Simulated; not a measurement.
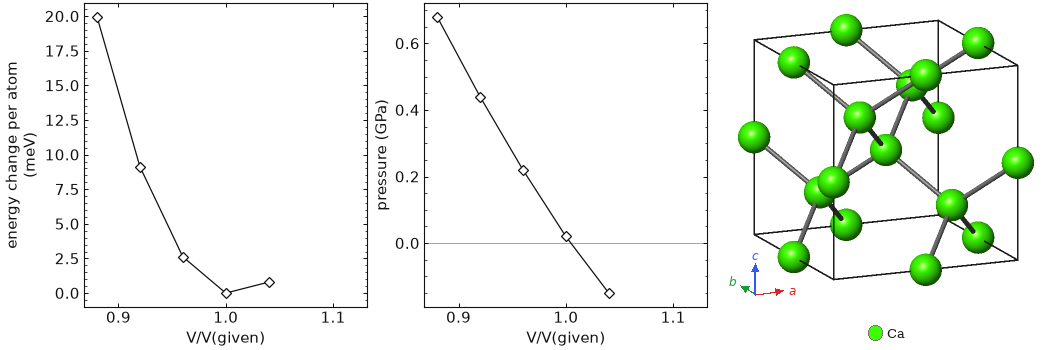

Plotted: energy change per atom and pressure against V/V(given) for Ca, space group Fd-3m (No. 227). The conventional cell is drawn beside the plot.

Cell as given: a = 5.947 Å, b = 5.947 Å, c = 5.947 Å, α = 60.00°, β = 60.00°, γ = 60.00°; 2 atoms.

Computed with an electronic-structure code: plane-wave DFT, scalar-relativistic PAW made under PBE with cores redone for the functional, no dispersion; the given relaxed cell is scaled uniformly, energy at zero smearing counts from the unscaled cell, pressure at the given Fermi-Dirac smearing is positive in compression. Level: PBEsol, no spin polarisation.

- wave cutoff: 420 eV
- smearing width: 0.1 eV
- k mesh: 8×8×8

V(given) is 74.34 Å³/atom.

The points at V/V(given) 1.08 and 1.12 are left out of the plot. What values does the calculation give there?

```tsv
V/V(given)	energy change per atom (meV)	pressure (GPa)
1.08	4.58	-0.29
1.12	10.90	-0.42
```

Timing: 7 timed runs behind this (PBEsol equation of state; inputs of 2 atoms) took 1.5 to 3.6 s of wall time each (median 2.4 s), on 2 threads of Arm Neoverse V1. The hosts were shared, so the times are rough. The program was a development build.
